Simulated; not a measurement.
## Band-structure calculation, with input and output: B2O3

System: B2O3 (10 atoms in the cell).
Method: DFT, r2SCAN+rVV10, plane waves, PAW, no spin polarisation.

The structure was built on a prototype by a generator. The geometry comes from this level: r2scan-rvv10. Figures and captions count atoms from 1; the log counts them from 0 in places.

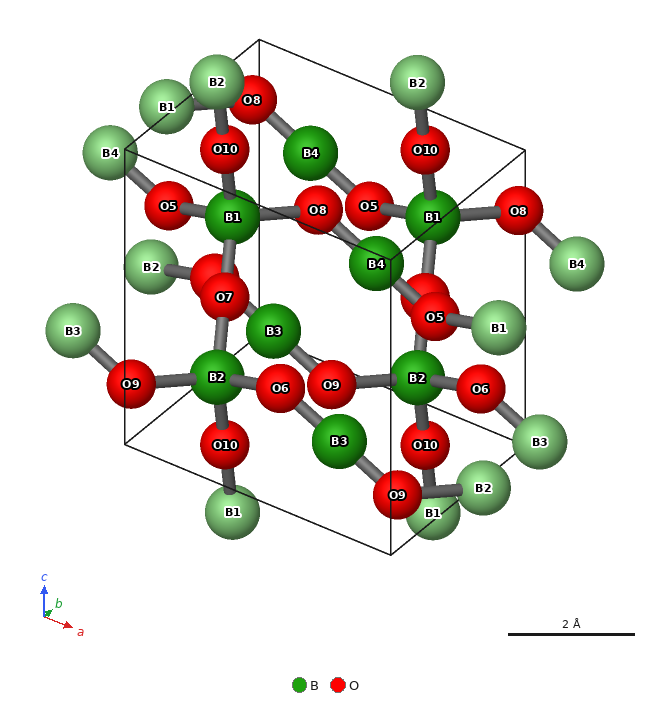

**Figure 1.** The structure as given in the input (ball-and-stick view of the cell 2 times as large as that of the calculation, set on its symmetry axes, seen slightly off an axis; neighbours outside the cell are drawn fainter; atoms are numbered from 1 in the order of the input).

## Input file
```yaml
crystal:
  lattice:
    - [2.2771564892, -6.0808780448, -0.3550357092]
    - [2.2771564892, 6.0808780448, -0.3550357092]
    - [-2.178874276, 0.0, 4.8130153478]
  atoms:
    - { symbol: B, position: [0.8076170634, 0.1923829366, 0.75] }
    - { symbol: B, position: [0.1923829366, 0.8076170634, 0.25] }
    - { symbol: B, position: [0.6121149079, 0.3878850921, 0.25] }
    - { symbol: B, position: [0.3878850921, 0.6121149079, 0.75] }
    - { symbol: O, position: [0.072567324, 0.2924601099, 0.6521678759] }
    - { symbol: O, position: [0.927432676, 0.7075398901, 0.3478321241] }
    - { symbol: O, position: [0.5, 0.0, 0.5] }
    - { symbol: O, position: [0.7075398901, 0.927432676, 0.8478321241] }
    - { symbol: O, position: [0.2924601099, 0.072567324, 0.1521678759] }
    - { symbol: O, position: [0.0, 0.5, 0.0] }
kpoints:
  mp_grid: { grid: [8, 8, 6] }
  band_path:
    path:
      - [0.0, 0.0, 0.0]
      - [0.5, -0.5, 0.0]
      - [0.5, -0.5, 0.5]
      - [0.0, 0.0, 0.5]
      - [0.5, 0.0, 0.0]
      - [0.5, 0.0, -0.5]
    npoints: 1
hamiltonian:
  xc: r2scan
  dispersion: rvv10
scf:
  occupations: { method: fermi_dirac, width: 0.03 }
  n_extra_bands: 6
output:
  forces: true
  stress: true
  eigenvalues: true
  write_density: true
  write_potential: true
  elf: true
  volumetric_format: npy
```

Launch command:
```bash
dft run input.yaml --threads 4 --pin off --max-ram 4608MiB --backend cpu --events-out ev --progress --plain --runs-dir out
```

## Output
```
scf.n_extra_bands = 6 over 24 filled bands (N_el = 48.0): the run solves 30 bands
Engine: dft, aarch64-unknown-linux-gnu
Pseudopotentials: kind: paw
Pseudopotential: B, paw, valence charge 3, recommended cutoff 500 eV (meta_gga), B.paw
Pseudopotential: O, paw, valence charge 6, recommended cutoff 500 eV (meta_gga), O.paw
Functional definition: r2SCAN+rVV10
  parameter k0 = 0.174
  parameter k1 = 0.065
  parameter a1 = 4.9479
  exchange = r2scan_x(k0 = k0, k1 = k1, a1 = a1)
  correlation = r2scan_c + rvv10(11.95, 0.0093)
Crystal: 10 atoms, lattice volume = 123.885 Å³
Basis set: ecut = 500 eV, 3167 PW (Γ), exchange–correlation on 216×216×180 points (64 copies of the dense FFT grid, shifted against one another)
Bands: 30, of which v1, the nominal top of the filled ones, is band 24 counted from 1 (23 counted from 0)
Symmetry: 4 space group operations
Space group: C2/c (ITA 15), of the structure as read, at distance tolerance 5.0e-5 Å
k-points: 114 of 384
Non-local potential: B, projectors of the file, l = 0: 2, l = 1: 2, l = 2: 1
Non-local potential: O, projectors of the file, l = 0: 2, l = 1: 2, l = 2: 1
PAW form: soft (Blöchl's): semilocal exchange-correlation on the pseudo side does not see the compensation charge
rVV10 density: all electrons in the spheres
PAW frozen core: B, regenerated for the run's functional (the file was generated under x = pbe(κ = 0.804, μ = 0.2195149727645171), c = pbe(β = 0.06672455060314922))
PAW frozen core: O, regenerated for the run's functional (the file was generated under x = pbe(κ = 0.804, μ = 0.2195149727645171), c = pbe(β = 0.06672455060314922))
PAW one-centre angular grid: B, 302 points (default); XC on 160 Gauss nodes
PAW one-centre angular grid: O, 302 points (default); XC on 160 Gauss nodes
Initial density: superposition of atomic densities (neutral atoms: chi_scale 0, normalization atom), corrected by the library's trained network
Initial wavefunctions: pseudopotential atomic-orbital guess
Functional: x = r2scan, c = r2scan + rvv10(b = 11.95, C = 0.0093); τ floored in thin density (d = 2e-4 eV/Å³)
SCF iter   1: F=—  HF=-4040.798718 eV  |F-HF|=—  |Δ(HF+E_count)|=         —  Δρ=1.09e-2  dr2=1.24e-1  dr2_τ=1.26e0  ethr=1.77e-3  ⟨swp⟩=8.6  Hψ=18487  notcnv=0
preconditioner: auto → Resta (q_TF=auto, 2.329 Å⁻¹)  ε∞=3.1  [insulator: Δε(μ)=4.609 eV  Ē_g=15.897 eV  σ=0.030 eV  W_gap=1.00  n_scr=26 (ndim 8)  ℏωp=23.1 eV  f_vac=0.231  D(μ)=0.00/eV (n_scr^D=0)  ε∞_Penn≈3.1]
SCF iter   2: F=—  HF=-4041.085570 eV  |F-HF|=—  |Δ(HF+E_count)|=   2.87e-1  Δρ=5.98e-3  dr2=2.55e-2  dr2_τ=2.93e-3  ethr=2.58e-4  ⟨swp⟩=3.0  Hψ=8050  notcnv=0  defer=157
SCF iter   3: F=—  HF=-4041.082014 eV  |F-HF|=—  |Δ(HF+E_count)|=   3.56e-3  Δρ=1.64e-3  dr2=2.56e-3  dr2_τ=4.49e-4  ethr=5.31e-5  ⟨swp⟩=2.2  Hψ=5663  notcnv=0  defer=157
SCF iter   4: F=—  HF=-4041.081858 eV  |F-HF|=—  |Δ(HF+E_count)|=   1.56e-4  Δρ=3.75e-4  dr2=1.24e-4  dr2_τ=3.38e-5  ethr=5.34e-6  ⟨swp⟩=2.0  Hψ=5855  notcnv=0  defer=157
SCF iter   5: F=—  HF=-4041.081877 eV  |F-HF|=—  |Δ(HF+E_count)|=   1.91e-5  Δρ=1.52e-4  dr2=2.25e-5  dr2_τ=2.04e-6  ethr=2.58e-7  ⟨swp⟩=2.0  Hψ=5543  notcnv=0  defer=157
SCF iter   6: F=—  HF=-4041.081881 eV  |F-HF|=—  |Δ(HF+E_count)|=   3.60e-6  Δρ=4.16e-5  dr2=2.36e-6  dr2_τ=1.11e-7  ethr=4.70e-8  ⟨swp⟩=2.1  Hψ=5486  notcnv=0  defer=157
SCF iter   7: F=-4041.081883 eV  HF=-4041.081883 eV  |F-HF|=6.86e-8  |Δ(HF+E_count)|=   1.90e-6  Δρ=6.52e-6  dr2=7.42e-8  dr2_τ=5.75e-9  ethr=2.08e-10  ⟨swp⟩=16.0  Hψ=29375  notcnv=0
SCF 1 converged in 7 iterations: F = -4041.081883 eV  dr2 = 7.42e-8
  greatest PAW one-centre occupation: 0.877 electrons in one spin orbital (limit 2), on the O atom at site 8 (counted from 0), in its partial waves of l = 0
```

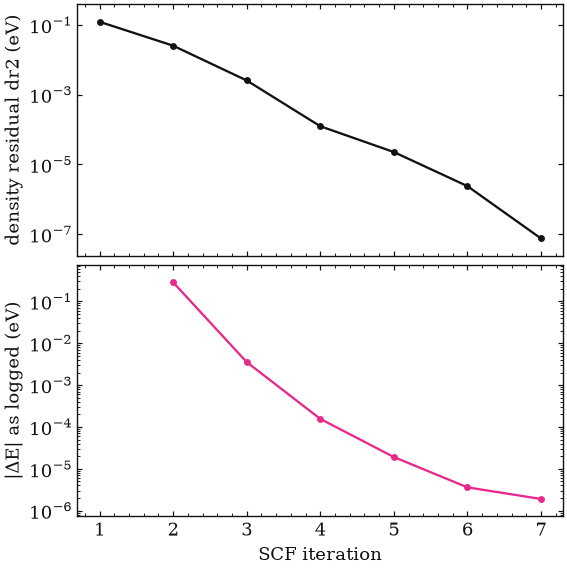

**Figure 2.** Convergence of the self-consistent field: density residual dr2 and size of the energy change against the SCF iteration. The residual falls at every step.

```
NSCF: frozen V_eff on 6 k-points
SCF converged after 7 iterations
Free energy (F): -4041.081883 eV
Harris-Foulkes:  -4041.081883 eV  (|F-HF|=6.86e-8)
Internal energy: -4041.081883 eV  (E = F + TS)
E sigma→0 (E₀):  -4041.081883 eV
Fermi energy:    3.330828 eV
--- Per-component energies (eV) ---
  E_band       = -367.021187
  E_kinetic    = 1255.787267
  E_local      = -3648.461269  (includes V_loc(G=0)·N_el)
  E_nonlocal   = 333.930703
  E_hartree    = 1336.118103
  E_xc         = -556.077363
  E_vxc        = -791.280787  (∫ρ·V_xc dr)
  E_paw        = -1286.346537  (= ΣΔE_a)
  E_vpaw       = -240.802736  (= ΣTr[D̂ρ^β])
  E_aug_tail   = 0.004758  (compensation charges beyond the density's cutoff)
  E_vtau       = 51.560334  (kinetic-family band-sum trace: ∫τ·v_τ [+ j·A + Jᵃ·Aᵃ] dr)
  E_ewald      = -1475.772130
  E_core_change = -0.265414  (= ΣΔE_core)
  E_smearing   = -0.000000  (= −TS)
  E_closure    = 0.000000  (closes the sum)
  Σ components = -4041.081883   (vs F -4041.081883, Δ=0.00e0)
--- Forces (eV/Å), atoms counted from 1 ---
  atom   1  B      0.00000000     0.00004927     0.00000000
  atom   2  B     -0.00000000    -0.00004927     0.00000000
  atom   3  B     -0.00000000    -0.00028713    -0.00000000
  atom   4  B      0.00000000     0.00028713     0.00000000
  atom   5  O      0.00096535    -0.00010900    -0.00054199
  atom   6  O     -0.00096535     0.00010900     0.00054199
  atom   7  O      0.00000000     0.00000000     0.00000000
  atom   8  O     -0.00096535    -0.00010900     0.00054199
  atom   9  O      0.00096535     0.00010900    -0.00054199
  atom  10  O      0.00000000     0.00000000     0.00000000
  max |Σ_I F_I| component: 4.73e-30 eV/Å
--- Stress (GPa, compression-positive) ---
       -0.003296       0.000000      -0.003639
        0.000000       0.001260      -0.000000
       -0.003666      -0.000000       0.001548
  P = ⅓ Tr σ = -0.0002 GPa (-0.002 kbar)
--- Band table (eV; the first three rows and the last of 114) ---
  k-point 0: bands = ["-20.9600", "-20.3693", "-19.8160", "-19.7998", "-18.7804", "-17.9847", "-9.6202", "-7.6701", "-6.8602", "-6.6854", "-5.9259", "-5.3678", "-4.2139", "-3.6499", "-3.5473", "-2.9902", "-2.4228", "-2.3153", "-2.1132", "-2.0648", "-1.1362", "-0.0205", "0.2431", "1.0099", "5.5246", "7.5155", "8.1027", "8.4695", "8.8686", "9.7192"]
  k-point 1: bands = ["-20.9122", "-20.3974", "-19.8179", "-19.8043", "-18.7477", "-18.0689", "-9.4646", "-7.8367", "-6.7913", "-6.5970", "-5.9055", "-5.4063", "-4.1111", "-3.8212", "-3.4590", "-3.1236", "-2.4283", "-2.3470", "-2.0786", "-1.9986", "-1.0587", "-0.0414", "0.2014", "0.6967", "5.8453", "7.5534", "8.1536", "8.4236", "8.9461", "9.8212"]
  k-point 2: bands = ["-20.7853", "-20.4841", "-19.8212", "-19.8136", "-18.6490", "-18.2688", "-9.0822", "-8.1990", "-6.6226", "-6.4790", "-5.8211", "-5.5156", "-3.9577", "-3.8702", "-3.4641", "-3.4612", "-2.4349", "-2.3970", "-1.9884", "-1.8884", "-0.8593", "-0.0677", "0.0380", "0.0944", "6.6785", "7.6742", "8.0488", "8.3346", "9.1403", "9.8307"]
  k-point 113: bands = ["-20.6237", "-20.6237", "-19.8183", "-19.8183", "-18.4895", "-18.4895", "-8.6066", "-8.6066", "-6.4608", "-6.4608", "-5.6618", "-5.6618", "-4.1349", "-4.1349", "-3.3735", "-3.3735", "-2.3751", "-2.3751", "-1.9950", "-1.9950", "-0.5245", "-0.5245", "0.0862", "0.0862", "7.6865", "7.6865", "8.1127", "8.1127", "9.1065", "9.1065"]
```

## File bands.tsv
```
# k_distance	band_0	band_1	band_2	band_3	band_4	band_5	band_6	band_7	band_8	band_9	band_10	band_11	band_12	band_13	band_14	band_15	band_16	band_17	band_18	band_19	band_20	band_21	band_22	band_23	band_24	band_25	band_26	band_27	band_28	band_29
# fermi_ev = 3.330828
# lock_threshold_ev = 1e-6
# [0, 0, 0] at k_distance = 0.000000
# [0.5, -0.5, 0] at k_distance = 0.516635
# [0.5, -0.5, 0.5] at k_distance = 1.227418
# [0, 0, 0.5] at k_distance = 1.744052
# [0.5, 0, 0] at k_distance = 2.519429
# [0.5, 0, -0.5] at k_distance = 3.230212
# levels_relative_to = fermi_ev
# free_energy_ev = -4041.081883
# largest_residual_norms_ev = 4.472e-4 5.054e-4 4.734e-4 4.626e-4 3.819e-4 3.897e-4 6.936e-4 6.807e-4 8.380e-4 9.411e-4 7.507e-4 8.060e-4 8.092e-4 8.240e-4 6.829e-4 9.269e-4 8.019e-4 8.330e-4 8.333e-4 8.916e-4 1.229e-3 1.214e-3 1.267e-3 1.459e-3 5.471e-4 5.358e-4 1.503e-3 1.706e-3 1.330e-3 1.099e-3
0.000000	-24.290842	-23.700156	-23.146806	-23.130658	-22.111194	-21.315530	-12.951078	-11.000891	-10.191015	-10.016273	-9.256774	-8.698635	-7.544705	-6.980762	-6.878162	-6.321059	-5.753668	-5.646150	-5.443999	-5.395627	-4.467074	-3.351363	-3.087769	-2.320887	2.193797	4.184687	4.771828	5.138718	5.537759	6.388400
0.516635	-24.244077	-23.771282	-23.156261	-23.121424	-22.083695	-21.314793	-12.959743	-11.026647	-10.181513	-10.031178	-9.251903	-8.734965	-7.350361	-6.980878	-6.720242	-6.552165	-5.802360	-5.758879	-5.398050	-5.132029	-4.575703	-3.511859	-3.147042	-2.327467	3.484939	3.503450	4.919034	5.136930	5.326033	5.347514
1.227418	-23.954519	-23.954519	-23.149111	-23.149111	-21.820334	-21.820334	-11.937386	-11.937386	-9.791587	-9.791587	-8.992608	-8.992608	-7.465774	-7.465774	-6.704301	-6.704301	-5.705931	-5.705931	-5.325803	-5.325803	-3.855375	-3.855375	-3.244624	-3.244624	4.355654	4.355654	4.781893	4.781893	5.775701	5.775701
1.744052	-23.955427	-23.955427	-23.151413	-23.151413	-21.814548	-21.814548	-11.960820	-11.960820	-9.811497	-9.811497	-9.002184	-9.002184	-7.170069	-7.170069	-6.932754	-6.932754	-5.757665	-5.757665	-5.214953	-5.214953	-3.861948	-3.861948	-3.347901	-3.347901	4.300024	4.300024	4.603678	4.603678	6.071065	6.071065
2.519429	-23.937925	-23.894307	-23.197913	-23.186613	-21.828634	-21.817931	-11.785986	-11.764861	-9.803403	-9.712545	-9.421848	-9.370027	-7.506681	-7.378077	-6.928702	-6.782102	-5.578408	-5.148605	-5.042984	-5.011945	-3.837993	-3.793637	-3.618888	-3.523322	3.726399	4.622418	4.809127	5.045651	5.213234	6.527128
3.230212	-24.180028	-23.692541	-23.224124	-23.190206	-22.126472	-21.311978	-12.832216	-10.704226	-10.191440	-10.100962	-9.505034	-9.338454	-7.285885	-7.003709	-6.979762	-6.630250	-5.618895	-5.482688	-4.969113	-4.814292	-4.203372	-3.994982	-3.219840	-2.280448	3.397713	3.886461	4.643528	4.718590	5.555295	5.848683
```

## File rho_z.tsv
```
# z_ang	rho[e/angstrom^3]
# format = dft-planar-average/11
# lattice	2.277156489	-6.080878045	-0.355035709
# lattice	2.277156489	6.080878045	-0.355035709
# lattice	-2.178874276	0.000000000	4.813015348
# sites	10
# site	5	0.643000782	-3.741163694	3.254725802
# site	5	1.732437920	3.741163694	0.848218128
# site	5	1.732437920	-1.363514164	0.848218128
# site	5	0.643000782	1.363514164	3.254725802
# site	8	-0.589767219	1.337141214	3.009296222
# site	8	2.965205921	-1.337141214	1.093647707
# site	8	0.049141107	-3.040439022	2.228989819
# site	8	1.875768783	1.337141214	3.500155381
# site	8	0.499669919	-1.337141214	0.602788548
# site	8	1.138578245	3.040439022	-0.177517855
0.000000	3.752274e-1
0.117405	3.754776e-1
0.234811	3.774745e-1
0.352216	3.828241e-1
0.469621	3.908443e-1
0.587027	3.991180e-1
0.704432	4.050302e-1
0.821837	4.060551e-1
0.939242	4.000505e-1
1.056648	3.873887e-1
1.174053	3.731112e-1
1.291458	3.649584e-1
1.408864	3.678301e-1
1.526269	3.799723e-1
1.643674	3.943500e-1
1.761080	4.040036e-1
1.878485	4.063113e-1
1.995890	4.025262e-1
2.113295	3.951177e-1
2.230701	3.866335e-1
2.348106	3.797109e-1
2.465511	3.761211e-1
2.582917	3.752644e-1
2.700322	3.752644e-1
2.817727	3.761211e-1
2.935133	3.797109e-1
3.052538	3.866335e-1
3.169943	3.951177e-1
3.287348	4.025262e-1
3.404754	4.063113e-1
3.522159	4.040036e-1
3.639564	3.943500e-1
3.756970	3.799723e-1
3.874375	3.678301e-1
3.991780	3.649584e-1
4.109186	3.731112e-1
4.226591	3.873887e-1
4.343996	4.000505e-1
4.461401	4.060551e-1
4.578807	4.050302e-1
4.696212	3.991180e-1
4.813617	3.908443e-1
4.931023	3.828241e-1
5.048428	3.774745e-1
5.165833	3.754776e-1
```

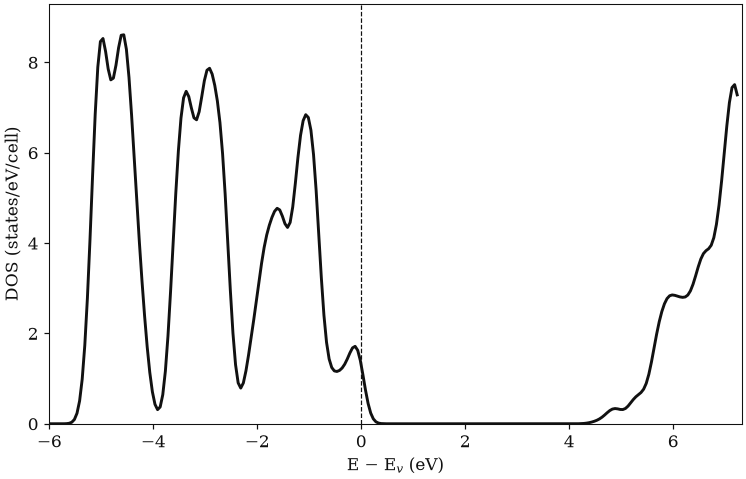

**Figure 3.** Density of states (the curve is built from the levels of the k mesh with Gaussians 0.3 eV wide, which also blur the band edges), with energies from the valence-band top. There is a gap of 4.47 eV on the k-point mesh. Small ripples come from the finite k-point mesh.

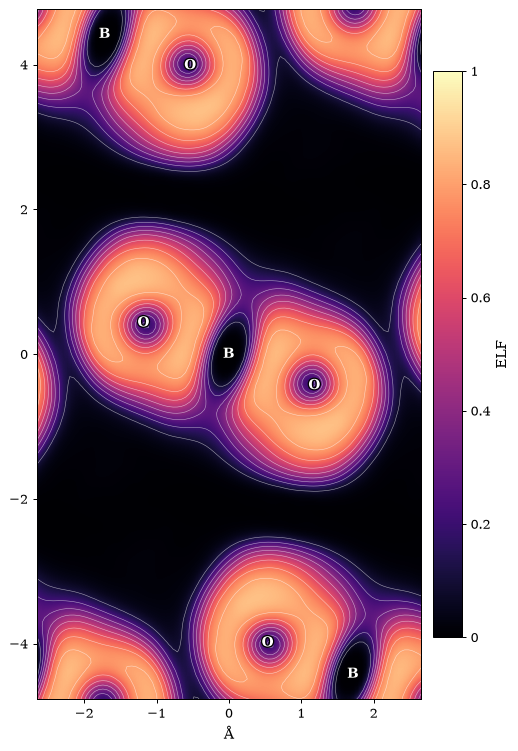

**Figure 4.** Electron localisation function on the (010) plane of the conventional cell. Atoms in the plane: B and O. B–O (1.26 Å): the ELF peaks at about 0.85 between the atoms (inside overlapping PAW spheres, so only a guide), which marks a shared but strongly polarised pair. The fields are those of the smooth PAW valence density.

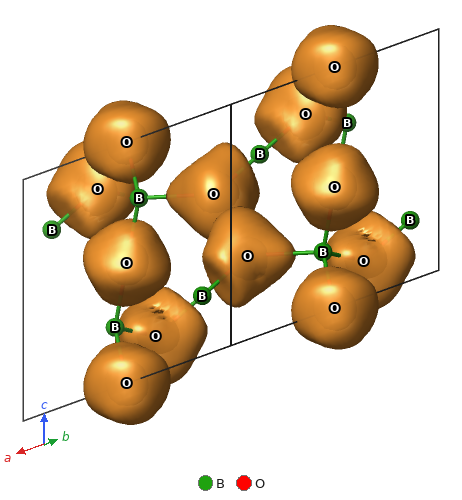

**Figure 5.** Isosurface of the ELF at 0.75 (orange), seen along [110]. Core shells and regions of very low density are left out. Sticks mark near contacts. The outline is the cell set on symmetry axes. Profiles from the grid: B–O (1.26 Å): the ELF peaks at about 0.85 between the atoms (inside overlapping PAW spheres, so only a guide), which marks a polar covalent bond.

## Key numbers

| quantity | value |
| --- | --- |
| outcome | converged |
| space group (tolerance 0.01 Å) | C2/c (15) |
| electrons treated | 48 |
| free energy | −4041.0819 eV |
| Fermi energy | 3.331 eV |
| gap on the k-point mesh | 4.47 eV |
| pressure | 0.00 GPa |
| largest force (length of the vector) | 0.001 eV/Å |
| hardware | 4 threads of Arm Neoverse V2, 24 GiB of memory available, shared host |
| wall time | 21 s (CPU time 83 s) |
| peak memory | 1.2 GiB |
